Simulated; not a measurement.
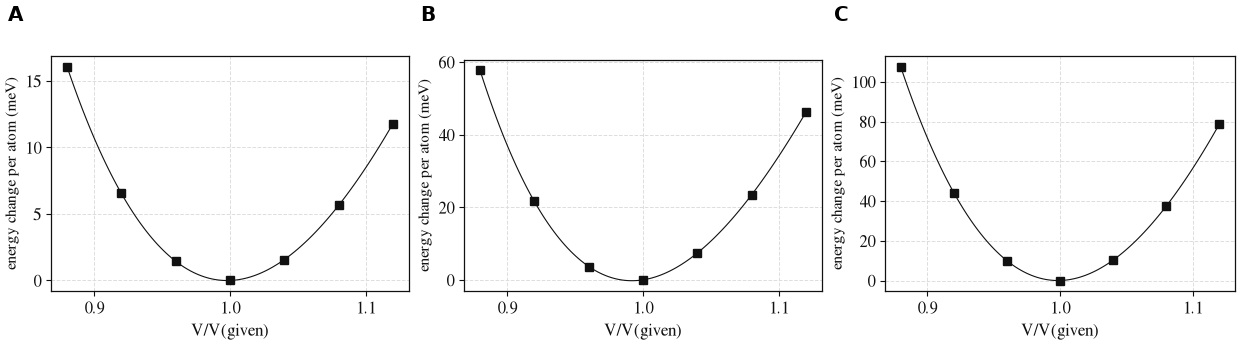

Each panel shows the energy change per atom against V/V(given) for one of these solids: Ga, Fm-3m (No. 225), 17.2 Å³/atom; Na, P6_3/mmc (No. 194), 33.5 Å³/atom; Ti, P6/mmm (No. 191), 15.9 Å³/atom.

Calculation: plane-wave DFT, scalar-relativistic PAW made under PBE with cores redone for the functional, no dispersion; the given relaxed cell is scaled uniformly, energy at zero smearing counts from the unscaled cell, pressure at the given Fermi-Dirac smearing is positive in compression. Level: LDA, no spin polarisation.

Which panel belongs to which solid?

A is Na (energy change per atom from 0.00 meV to 16.08 meV, V0 33.41 Å³/atom, B0 9.08 GPa); B is Ga (energy change per atom from 0.00 meV to 57.74 meV, V0 17.05 Å³/atom, B0 67 GPa); C is Ti (energy change per atom from 0 meV to 108 meV, V0 15.84 Å³/atom, B0 128 GPa).

Time and hardware: 21 timed runs behind this took 1.1 to 4.1 s of wall time each (median 1.9 s), on 2 threads of Arm Neoverse V2 or Intel Xeon Platinum 8375C (Ice Lake), where recorded. Some hosts were shared, and the program was a development build.
